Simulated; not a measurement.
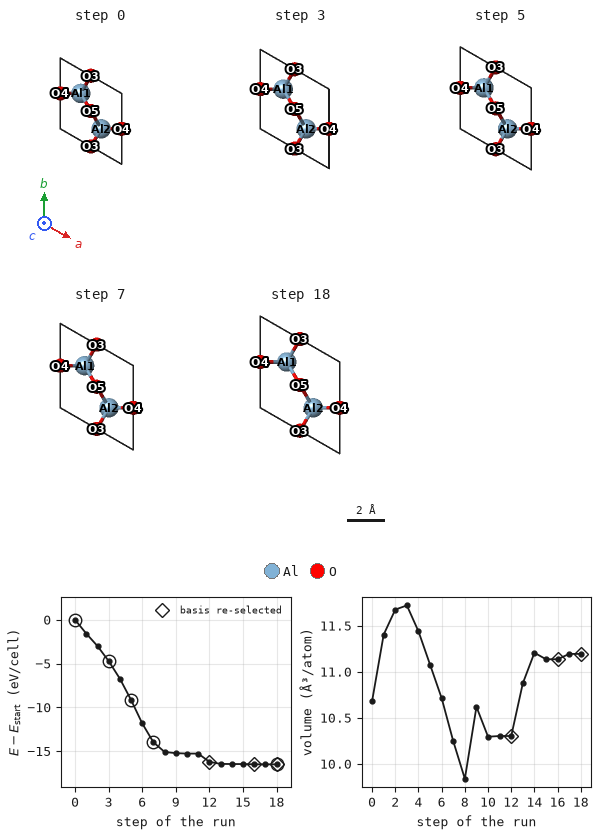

Frames of a relaxation of crystalline Al₂O₃ (a generated structure, set up in P6/mmm) (coarse preliminary run), marked on the history of the run. Style: ball-and-stick. Shown: the cell of the calculation, along the c axis.

Theory: DFT PBE, scalar-relativistic, plane waves, PAW. (plane-wave cutoff 420 eV; k-point mesh 6 × 6 × 4; occupations gaussian; smearing width 0.1 eV; no spin polarisation; cell and atoms relaxed; force threshold 0.04 eV/Å; at most 70 steps)

**What happens along the run?**

After 15 accepted moves (18 points after the start) the energy has fallen by 16.495 eV per cell of the calculation. All forces vanish by symmetry, so only the cell relaxes. The pressure goes from 29.12 to 0.08 GPa. At 3 points the geometry stayed and the basis and grid were re-selected for the new cell (energy shift of 0.942 eV per cell of the calculation at most each time). No atom moves by more than 0.005 Å relative to the cell. Cell: a = b 3.904 → 5.056 Å (+29.5 %), c 4.047 → 2.529 Å (−37.5 %). Volume +4.8 %. Some distances before and after: Al1–Al1 4.047 → 2.529 Å, Al1–Al2 2.254 → 2.919 Å, Al1–O3 2.316 → 1.931 Å. Among the angles between lasting bonds that change: O3–Al1–O3 121.8° → 81.8°, Al1–O4–Al1 121.8° → 81.8°, Al1–O4–Al2 58.2° → 98.2°. The space group stays P6/mmm (No. 191). The run took 24 s on 1 thread of Arm Neoverse V2, with other jobs on the host, peak memory 0.3 GiB. Energy changes below include the shifts from bases selected anew. From step 0 to 3: volume +9.7 %, energy −4.708 eV per cell of the calculation. From step 3 to 5: volume −5.5 %, energy −4.437 eV per cell of the calculation. From step 5 to 7: volume −7.5 %, energy −4.836 eV per cell of the calculation. From step 7 to 18: volume +9.3 %, energy −2.513 eV per cell of the calculation.

```tsv
step	E − E(0), meV/atom	pressure, GPa	volume, Å³/atom	note
0	0.00	29.12	10.682	
1	-314.58	13.70	11.405	
2	-598.06	7.07	11.676	
3	-941.65	1.61	11.721	
4	-1342.97	-0.36	11.440	
5	-1829.11	-1.08	11.078	
6	-2365.23	-2.30	10.714	
7	-2796.37	4.06	10.247	
8	-3016.08	14.31	9.839	
9	-3043.21	-8.39	10.620	
10	-3053.25	0.19	10.296	
11	-3053.30	0.00	10.303	
12	-3241.69	15.34	10.303	same geometry, new basis
13	-3288.68	4.28	10.876	
14	-3291.63	-1.14	11.207	
15	-3292.28	-0.04	11.137	
16	-3298.82	0.94	11.137	same geometry, new basis
17	-3298.77	0.07	11.195	
18	-3299.02	0.08	11.195	same geometry, new basis
```
